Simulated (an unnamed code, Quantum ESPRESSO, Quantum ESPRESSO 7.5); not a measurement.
# C2 chain between two Rh chains: ballistic transmission

Wanted: the transmission near the Fermi level and the conductance of this junction: C2 chain between two Rh chains.

Method: plane-wave DFT, PBE, GBRV ultrasoft pseudopotentials (cross-check by the unnamed code with PAW datasets), in Quantum ESPRESSO 7.5.

### Step 1. Starting point

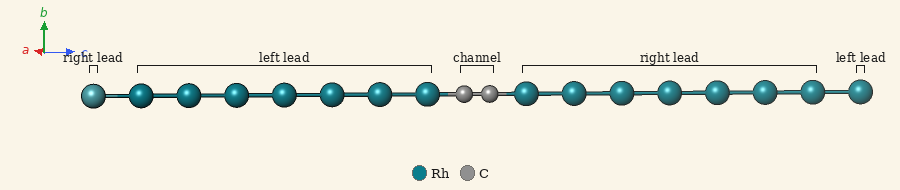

The starting structure, seen from the side, with the c axis across the page (rhodium blue, carbon grey). Some periodic images of atoms are drawn too.

The cell holds 16 atoms: 14 Rh and 2 C. Its edges and angles: a = 7.500 Å, b = 7.500 Å, c = 34.661 Å, α = 90.0°, β = 90.0°, γ = 90.0°. Regions: left lead, 7 atoms (7 Rh); channel, 2 atoms (2 C); right lead, 7 atoms (7 Rh). Vacuum lies along a and b. The structure is stacked along c, and the current runs across the ab planes.

Structure file:

```cif
data_structure
_symmetry_space_group_name_H-M 'P 1'
_symmetry_Int_Tables_number 1
_cell_length_a 7.5000
_cell_length_b 7.5000
_cell_length_c 34.6614
_cell_angle_alpha 90.000
_cell_angle_beta 90.000
_cell_angle_gamma 90.000
_cell_volume 1949.70
loop_
_atom_site_label
_atom_site_type_symbol
_atom_site_fract_x
_atom_site_fract_y
_atom_site_fract_z
_atom_site_occupancy
Rh1 Rh 0.50000 0.50000 0.00000 1
Rh2 Rh 0.50000 0.50000 0.06636 1
Rh3 Rh 0.50000 0.50000 0.13271 1
Rh4 Rh 0.50000 0.50000 0.19907 1
Rh5 Rh 0.50000 0.50000 0.26542 1
Rh6 Rh 0.50000 0.50000 0.33178 1
Rh7 Rh 0.50000 0.50000 0.39814 1
C8 C 0.50000 0.50000 0.44908 1
C9 C 0.50000 0.50000 0.48456 1
Rh10 Rh 0.50000 0.50000 0.53551 1
Rh11 Rh 0.50000 0.50000 0.60186 1
Rh12 Rh 0.50000 0.50000 0.66822 1
Rh13 Rh 0.50000 0.50000 0.73458 1
Rh14 Rh 0.50000 0.50000 0.80093 1
Rh15 Rh 0.50000 0.50000 0.86729 1
Rh16 Rh 0.50000 0.50000 0.93364 1
```

### Step 2. SCF with pw.x

One periodic cell holds a stretch of lead, the junction and more lead; the atoms stay as built.

Input file scf.in:

```
&control
  prefix = 'scf'
  outdir = './out'
  pseudo_dir = './pseudo'
  calculation = 'scf'
  tprnfor = .true.
/
&system
  ibrav = 0
  nat = 16
  ntyp = 2
  ecutwfc = 34
  ecutrho = 170
  occupations = 'smearing'
  smearing = 'mv'
  degauss = 0.01
/
&electrons
  conv_thr = 1e-07
  mixing_beta = 0.25
  electron_maxstep = 120
  mixing_mode = 'local-TF'
/
ATOMIC_SPECIES
  Rh  102.9055  rh_pbe_v1.4.uspp.F.UPF
  C   12.0110  c_pbe_v1.2.uspp.F.UPF
CELL_PARAMETERS angstrom
  7.50000000000000 0.00000000000000 0.00000000000000
  0.00000000000000 7.50000000000000 0.00000000000000
  0.00000000000000 0.00000000000000 34.66139999999999
ATOMIC_POSITIONS crystal
  Rh  0.500000000000 0.500000000000 0.000000000000
  Rh  0.500000000000 0.500000000000 0.066356234890
  Rh  0.500000000000 0.500000000000 0.132712469779
  Rh  0.500000000000 0.500000000000 0.199068704669
  Rh  0.500000000000 0.500000000000 0.265424939558
  Rh  0.500000000000 0.500000000000 0.331781174448
  Rh  0.500000000000 0.500000000000 0.398137409337
  C   0.500000000000 0.500000000000 0.449078802357
  C   0.500000000000 0.500000000000 0.484564962754
  Rh  0.500000000000 0.500000000000 0.535506355773
  Rh  0.500000000000 0.500000000000 0.601862590663
  Rh  0.500000000000 0.500000000000 0.668218825552
  Rh  0.500000000000 0.500000000000 0.734575060442
  Rh  0.500000000000 0.500000000000 0.800931295331
  Rh  0.500000000000 0.500000000000 0.867287530221
  Rh  0.500000000000 0.500000000000 0.933643765110
K_POINTS automatic
  1 1 3 0 0 0
```

Command:

```
$ OMP_NUM_THREADS=1 mpirun -n 4 pw.x -nk 1 -in scf.in > scf.out
```

Log:

```text
Program PWSCF v.7.5 starts
[citation notice left out]

     Parallel version (MPI & OpenMP), running on       4 processor cores
     Number of MPI processes:                 4
     Threads/MPI process:                     1

     MPI processes distributed on     1 nodes
[...]
Current dimensions of program PWSCF are:
     Max number of different atomic species (ntypx) = 10
     Max number of k-points (npk) =  40000
     Max angular momentum in pseudopotentials (lmaxx) =  4
     Message from routine setup:
     using ibrav=0 with symmetry is DISCOURAGED, use correct ibrav instead

     R & G space division:  proc/nbgrp/npool/nimage =       4
     Subspace diagonalization in iterative solution of the eigenvalue problem:
     a serial algorithm will be used

     Parallelization info
     --------------------
     sticks:   dense  smooth     PW     G-vecs:    dense   smooth      PW
     Min         677     544    138               123121    88094   11184
     Max         678     545    139               123148    88107   11197
     Sum        2709    2177    553               492515   352403   44763

     Using Slab Decomposition

     bravais-lattice index     =            0
     lattice parameter (alat)  =      14.1729  a.u.
     unit-cell volume          =   13157.2531 (a.u.)^3
     number of atoms/cell      =           16
     number of atomic types    =            2
     number of electrons       =       218.00
     number of Kohn-Sham states=          131
     kinetic-energy cutoff     =      34.0000  Ry
     charge density cutoff     =     170.0000  Ry
     scf convergence threshold =      1.0E-07
     mixing beta               =       0.2500
     number of iterations used =            8  local-TF  mixing
     Exchange-correlation= SLA  PW   PBE  PBE
                           (   1   4   3   4   0   0   0)

     celldm(1)=  14.172946  celldm(2)=   0.000000  celldm(3)=   0.000000
     celldm(4)=   0.000000  celldm(5)=   0.000000  celldm(6)=   0.000000

     crystal axes: (cart. coord. in units of alat)
               a(1) = (   1.000000   0.000000   0.000000 )
               a(2) = (   0.000000   1.000000   0.000000 )
               a(3) = (   0.000000   0.000000   4.621520 )

     reciprocal axes: (cart. coord. in units 2 pi/alat)
               b(1) = (  1.000000  0.000000  0.000000 )
               b(2) = (  0.000000  1.000000  0.000000 )
               b(3) = (  0.000000  0.000000  0.216379 )

     PseudoPot. # 1 for Rh read from file:
     ./pseudo/rh_pbe_v1.4.uspp.F.UPF
     Pseudo is Ultrasoft + core correction, Zval = 15.0
     Generated by new atomic code, or converted to UPF format
     Using radial grid of  969 points,  7 beta functions with:
                l(1) =   0
                l(2) =   0
                l(3) =   1
                l(4) =   1
                l(5) =   2
                l(6) =   2
                l(7) =   2
     Q(r) pseudized with  8 coefficients,  rinner =    1.200   1.200   1.200
                                                       1.200   1.200

     PseudoPot. # 2 for C  read from file:
     ./pseudo/c_pbe_v1.2.uspp.F.UPF
     Pseudo is Ultrasoft + core correction, Zval =  4.0
     Generated by new atomic code, or converted to UPF format
     Using radial grid of  721 points,  4 beta functions with:
                l(1) =   0
                l(2) =   0
                l(3) =   1
                l(4) =   1
     Q(r) pseudized with  8 coefficients,  rinner =    1.100   1.100   1.100

     atomic species   valence    mass     pseudopotential
     Rh               15.00   102.90550     Rh( 1.00)
     C                 4.00    12.01100     C ( 1.00)

      8 Sym. Ops. (no inversion) found

   Cartesian axes

     site n.     atom                  positions (alat units)
         1        Rh     tau(   1) = (   0.5000000   0.5000000   0.0000000  )
         2        Rh     tau(   2) = (   0.5000000   0.5000000   0.3066667  )
         3        Rh     tau(   3) = (   0.5000000   0.5000000   0.6133333  )
         4        Rh     tau(   4) = (   0.5000000   0.5000000   0.9200000  )
         5        Rh     tau(   5) = (   0.5000000   0.5000000   1.2266667  )
         6        Rh     tau(   6) = (   0.5000000   0.5000000   1.5333333  )
         7        Rh     tau(   7) = (   0.5000000   0.5000000   1.8400000  )
         8        C      tau(   8) = (   0.5000000   0.5000000   2.0754267  )
         9        C      tau(   9) = (   0.5000000   0.5000000   2.2394267  )
        10        Rh     tau(  10) = (   0.5000000   0.5000000   2.4748533  )
        11        Rh     tau(  11) = (   0.5000000   0.5000000   2.7815200  )
        12        Rh     tau(  12) = (   0.5000000   0.5000000   3.0881867  )
        13        Rh     tau(  13) = (   0.5000000   0.5000000   3.3948533  )
        14        Rh     tau(  14) = (   0.5000000   0.5000000   3.7015200  )
        15        Rh     tau(  15) = (   0.5000000   0.5000000   4.0081867  )
        16        Rh     tau(  16) = (   0.5000000   0.5000000   4.3148533  )

     number of k points=     2  Marzari-Vanderbilt smearing, width (Ry)=  0.0100
                       cart. coord. in units 2pi/alat
        k(    1) = (   0.0000000   0.0000000   0.0000000), wk =   0.6666667
        k(    2) = (   0.0000000   0.0000000   0.0721263), wk =   1.3333333

     Dense  grid:   492515 G-vectors     FFT dimensions: (  60,  60, 288)

     Smooth grid:   352403 G-vectors     FFT dimensions: (  54,  54, 243)

     Estimated max dynamical RAM per process >     821.12 MB

     Estimated total dynamical RAM >       3.21 GB

     Initial potential from superposition of free atoms

     starting charge     210.9985, renormalised to     218.0000

     negative rho (up, down):  7.737E-01 0.000E+00
     Starting wfcs are  176 randomized atomic wfcs

     total cpu time spent up to now is        4.7 secs

     per-process dynamical memory:   179.6 Mb

     Self-consistent Calculation

     iteration #  1     ecut=    34.00 Ry     beta= 0.25
     Davidson diagonalization with overlap
     ethr =  1.00E-02,  avg # of iterations =  2.0

     negative rho (up, down):  8.824E-01 0.000E+00

     total cpu time spent up to now is       15.3 secs

     total energy              =   -2415.23760037 Ry
     estimated scf accuracy    <     146.73765204 Ry

     iteration #  2     ecut=    34.00 Ry     beta= 0.25
[...]
negative rho (up, down):  9.842E-01 0.000E+00

[...]
total energy              =   -2416.16274091 Ry
     estimated scf accuracy    <       8.11952918 Ry

[...]
negative rho (up, down):  8.440E-01 0.000E+00

[...]
total energy              =   -2415.90335429 Ry
     estimated scf accuracy    <       0.02669905 Ry

     iteration # 12     ecut=    34.00 Ry     beta= 0.25
[...]
negative rho (up, down):  7.932E-01 0.000E+00

[...]
total energy              =   -2415.89866538 Ry
     estimated scf accuracy    <       0.38293854 Ry

     iteration # 13     ecut=    34.00 Ry     beta= 0.25
[...]
negative rho (up, down):  7.884E-01 0.000E+00

[...]
total energy              =   -2415.90058965 Ry
     estimated scf accuracy    <       0.01141674 Ry

     iteration # 14     ecut=    34.00 Ry     beta= 0.25
[...]
negative rho (up, down):  7.765E-01 0.000E+00

[...]
total energy              =   -2415.90025741 Ry
     estimated scf accuracy    <       0.01192607 Ry

[...]
iteration # 21     ecut=    34.00 Ry     beta= 0.25
[...]
negative rho (up, down):  7.508E-01 0.000E+00

[...]
total energy              =   -2415.89972786 Ry
     estimated scf accuracy    <       0.00002128 Ry

     iteration # 22     ecut=    34.00 Ry     beta= 0.25
[...]
negative rho (up, down):  7.510E-01 0.000E+00

[...]
total energy              =   -2415.89973479 Ry
     estimated scf accuracy    <       0.00001670 Ry

     iteration # 23     ecut=    34.00 Ry     beta= 0.25
[...]
negative rho (up, down):  7.511E-01 0.000E+00

[...]
total energy              =   -2415.89973757 Ry
     estimated scf accuracy    <       0.00000209 Ry

     iteration # 24     ecut=    34.00 Ry     beta= 0.25
[...]
negative rho (up, down):  7.510E-01 0.000E+00

[...]
total energy              =   -2415.89973835 Ry
     estimated scf accuracy    <       0.00000106 Ry

     iteration # 25     ecut=    34.00 Ry     beta= 0.25
[...]
negative rho (up, down):  7.510E-01 0.000E+00

[...]
total energy              =   -2415.89973889 Ry
     estimated scf accuracy    <       0.00000105 Ry

     iteration # 26     ecut=    34.00 Ry     beta= 0.25
[...]
negative rho (up, down):  7.510E-01 0.000E+00

[...]
total energy              =   -2415.89973931 Ry
     estimated scf accuracy    <       0.00000035 Ry

     iteration # 27     ecut=    34.00 Ry     beta= 0.25
[...]
negative rho (up, down):  7.510E-01 0.000E+00

[...]
total energy              =   -2415.89973935 Ry
     estimated scf accuracy    <       0.00000014 Ry

     iteration # 28     ecut=    34.00 Ry     beta= 0.25
[...]
negative rho (up, down):  7.510E-01 0.000E+00

[...]
End of self-consistent calculation

          k = 0.0000 0.0000 0.0000 ( 44161 PWs)   bands (ev):

   -49.9608 -49.9230 -49.8605 -49.7745 -49.6749 -49.5129 -49.3139 -49.1447
   -48.9832 -48.7883 -48.6069 -48.4872 -48.3933 -48.3379 -48.0811 -48.0811
   -48.0797 -48.0797 -48.0551 -48.0551 -48.0191 -48.0191 -47.9883 -47.9883
   -47.9804 -47.9804 -47.9612 -47.9612 -47.9331 -47.9331 -47.9292 -47.9292
   -47.9129 -47.9129 -47.8798 -47.8798 -47.8708 -47.8708 -47.8332 -47.8332
   -47.8327 -47.8327 -16.5368 -10.1008  -8.7843  -7.9870  -7.7190  -7.1661
    -6.6494  -6.6222  -6.6222  -6.2557  -6.2557  -6.1901  -6.1901  -5.8654
    -5.8654  -5.8230  -5.8230  -5.8001  -5.2346  -5.2346  -5.2165  -5.1844
    -5.1844  -4.3819  -4.3819  -4.3602  -4.3602  -4.2692  -3.8735  -3.8665
    -3.8371  -3.8290  -3.7728  -3.7663  -3.7207  -3.6738  -3.6693  -3.5819
    -3.5782  -3.5381  -3.4921  -3.4898  -3.4494  -3.4135  -3.4135  -3.3869
    -3.3869  -3.3531  -3.3519  -3.3264  -3.2194  -3.2191  -3.1235  -3.1234
    -3.1138  -3.0022  -2.9982  -2.9971  -2.8848  -2.8844  -2.8108  -2.8102
    -2.7961  -2.7618  -2.7616  -2.7609  -2.7315  -2.7299  -2.4470  -2.4141
    -2.4141  -2.4128  -2.4128  -2.3192  -2.0737  -1.9812  -1.7560  -1.6743
    -1.6667  -1.6667  -1.6326  -1.6326  -1.3313  -0.4833   0.2680   0.7073
     0.7074   0.7573   0.7574

          k = 0.0000 0.0000 0.0721 ( 44022 PWs)   bands (ev):

   -49.9603 -49.9227 -49.8601 -49.7743 -49.6753 -49.5127 -49.3134 -49.1443
   -48.9821 -48.7880 -48.6069 -48.4864 -48.3927 -48.3377 -48.0806 -48.0806
   -48.0796 -48.0796 -48.0549 -48.0549 -48.0189 -48.0189 -47.9880 -47.9880
   -47.9801 -47.9801 -47.9611 -47.9611 -47.9331 -47.9331 -47.9289 -47.9289
   -47.9130 -47.9130 -47.8794 -47.8794 -47.8705 -47.8705 -47.8330 -47.8330
   -47.8323 -47.8323 -16.5368 -10.1007  -8.7836  -8.0030  -7.6742  -7.2371
    -6.6216  -6.6216  -6.5588  -6.2769  -6.2769  -6.1313  -6.1313  -5.9950
    -5.9950  -5.9133  -5.6594  -5.6594  -5.4475  -5.4475  -5.0908  -4.9478
    -4.9478  -4.6689  -4.6689  -4.3955  -4.0585  -4.0585  -3.8727  -3.8648
    -3.8367  -3.8296  -3.7722  -3.7662  -3.7291  -3.7291  -3.6739  -3.6691
    -3.5883  -3.5806  -3.5773  -3.5380  -3.4920  -3.4904  -3.4494  -3.3514
    -3.3508  -3.3354  -3.2215  -3.2209  -3.1215  -3.1214  -3.1190  -3.1052
    -3.0647  -3.0647  -2.9999  -2.9994  -2.8831  -2.8819  -2.8125  -2.8115
    -2.8106  -2.7593  -2.7586  -2.7326  -2.7326  -2.7308  -2.7302  -2.6825
    -2.4269  -2.3577  -2.1135  -2.1135  -2.0250  -1.9786  -1.8510  -1.8510
    -1.7740  -1.7486  -1.5345  -1.5345  -1.2325  -0.5707   0.3522   0.6362
     0.6362   0.8966   0.8966

     the Fermi energy is    -2.6973 ev

!    total energy              =   -2415.89973939 Ry
     estimated scf accuracy    <       0.00000002 Ry
     smearing contrib. (-TS)   =      -0.00333801 Ry
     internal energy E=F+TS    =   -2415.89640138 Ry

     The total energy is F=E-TS. E is the sum of the following terms:
     one-electron contribution =   -3357.70936042 Ry
     hartree contribution      =    1694.08098531 Ry
     xc contribution           =    -424.06185932 Ry
     ewald contribution        =    -328.20616695 Ry

     convergence has been achieved in  28 iterations

     negative rho (up, down):  7.510E-01 0.000E+00

     Forces acting on atoms (cartesian axes, Ry/au):

     atom    1 type  1   force =     0.00000000    0.00000000   -0.00082042
     atom    2 type  1   force =     0.00000000    0.00000000   -0.00280905
     atom    3 type  1   force =     0.00000000    0.00000000    0.00705141
     atom    4 type  1   force =     0.00000000    0.00000000    0.00253506
     atom    5 type  1   force =     0.00000000    0.00000000   -0.02150755
     atom    6 type  1   force =     0.00000000    0.00000000    0.00779756
     atom    7 type  1   force =     0.00000000    0.00000000   -0.10109962
     atom    8 type  2   force =     0.00000000    0.00000000   -0.13096131
     atom    9 type  2   force =     0.00000000    0.00000000    0.13086768
     atom   10 type  1   force =     0.00000000    0.00000000    0.10110206
     atom   11 type  1   force =     0.00000000    0.00000000   -0.00778981
     atom   12 type  1   force =     0.00000000    0.00000000    0.02151603
     atom   13 type  1   force =     0.00000000    0.00000000   -0.00252158
     atom   14 type  1   force =     0.00000000    0.00000000   -0.00703535
     atom   15 type  1   force =     0.00000000    0.00000000    0.00283052
     atom   16 type  1   force =     0.00000000    0.00000000    0.00084437

     Total force =     0.236424     Total SCF correction =     0.000287

[...]
=------------------------------------------------------------------------------=
   JOB DONE.
=------------------------------------------------------------------------------=
```

It took 4.4 min on 4 MPI ranks of Arm Neoverse V2, shared host; peak memory 3.2 GiB.

Numbers from this step:

| Quantity | Value |
| --- | --- |
| free energy | -32869.9905 eV |
| Fermi energy | -2.697 eV |

The program's own clock; routines nest. Time by routine:

```tsv
routine	wall time (s)	calls
PWSCF	261.6	1
electrons	254.3	1
c_bands	172.5	28
cegterg	168.5	56
h_psi	100.8	188
fftw	72.86	38304
vloc_psi	63.05	188
sum_band	44.67	28
calbec	28.31	252
newd	19.34	29
add_vuspsi	18.52	188
s_psi	18.5	188
h_psi:calbec	18.42	188
mix_rho	16.01	28
```

The run needed 28 iterations to bring the estimated error under 1e-07 Ry; the largest force on any atom, held or free, is 3.37 eV/Å.

[end of part 1 of 4]

[Logs are printed without paths, hosts, clocks, repeated set-up lines and the standing remarks that a program may print on its own settings, such as how far it seeks lower states.]

[Hosts, paths, dates, database ids (printed as entryN), source tags and the programs' standing remarks are cut or masked in the printed files.]

[Maps of the electrostatic potential energy from the unnamed code leave out the sawtooth potential of an applied field or a dipole correction, so their vacuum need not be flat; planar profiles and work functions include it.]
